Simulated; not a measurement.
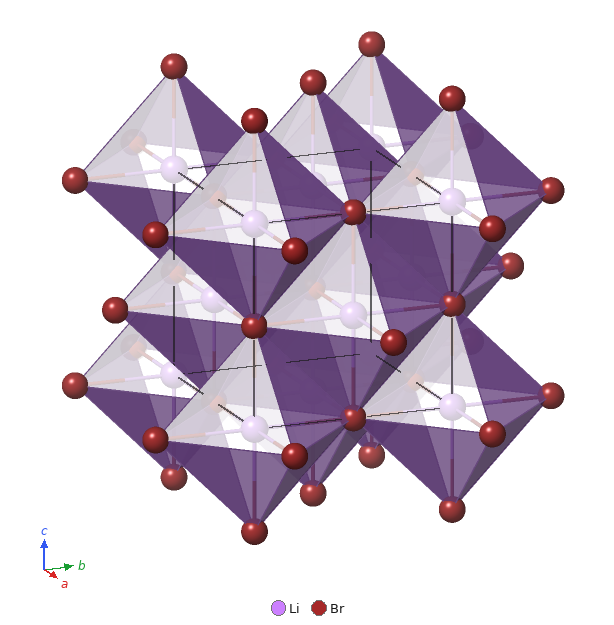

Crystal structure, polyhedral style, seen slightly off an axis. The conventional unit cell is drawn as a box. A few atoms beyond the faces are included.

LiBr, rock salt (NaCl type), space group Fm-3m (No. 225), a = 5.479 Å, b = 5.479 Å, c = 5.479 Å, α = 90.00°, β = 90.00°, γ = 90.00°. Provenance: a structure type filled with these elements by a generator (whether the compound takes this form wasn't checked). Earlier steps of the study may have refined or changed the cell and positions. The program was used for an electronic-structure calculation on it.

This one geometry was computed with an electronic-structure code (DFT, plane waves, PAW) at five levels of theory: PBE with spin-orbit coupling, PBE, PBE0, r2SCAN and HSE06. It was relaxed beforehand with r2SCAN.

### How does the band gap change with the level of theory?

PBE with spin-orbit coupling: a gap of 4.81 eV, direct; PBE: a gap of 4.99 eV, indirect, though the smallest direct gap is only 6 meV larger; r2SCAN: a gap of 5.88 eV, indirect, though the smallest direct gap is only 2 meV larger; HSE06: a gap of 6.21 eV, indirect, though the smallest direct gap is only 4 meV larger; PBE0: a gap of 6.90 eV, indirect, though the smallest direct gap is only 5 meV larger.

### Collect the results in a table.

| level | cutoff (eV) | k-mesh of the run's cell | gap (eV) | pressure (GPa) |
| --- | --- | --- | --- | --- |
| PBE with spin-orbit coupling | 420 | 8×8×8 | 4.81 | 0.5 |
| PBE | 420 | 8×8×8 | 4.99 | 0.5 |
| PBE0 | 420 | 6×6×6 | 6.90 | -0.1 |
| r2SCAN | 500 | 8×8×8 | 5.88 | 0.0 |
| HSE06 | 420 | 6×6×6 | 6.21 | -0.1 |

Gaps are taken on the k-mesh, the band path or extra points of each run.

Cost: 5 timed runs behind this (inputs of 2 atoms) needed 0.88 to 32 s of wall time each (median 3.3 s), on 2 threads of Arm Neoverse V1. Of these: PBE band structure, 0.88 s; r2SCAN single point, 1.7 s; PBE0 single point, 30 s; HSE06 single point, 32 s. Launch command: `dft run input.yaml --threads 2 --pin off --max-ram 2211MiB --backend cpu --events-out ev --progress --plain --runs-dir out`. Each time covers all that its run computed. The hosts were shared, so the times are rough. The program was a development build.
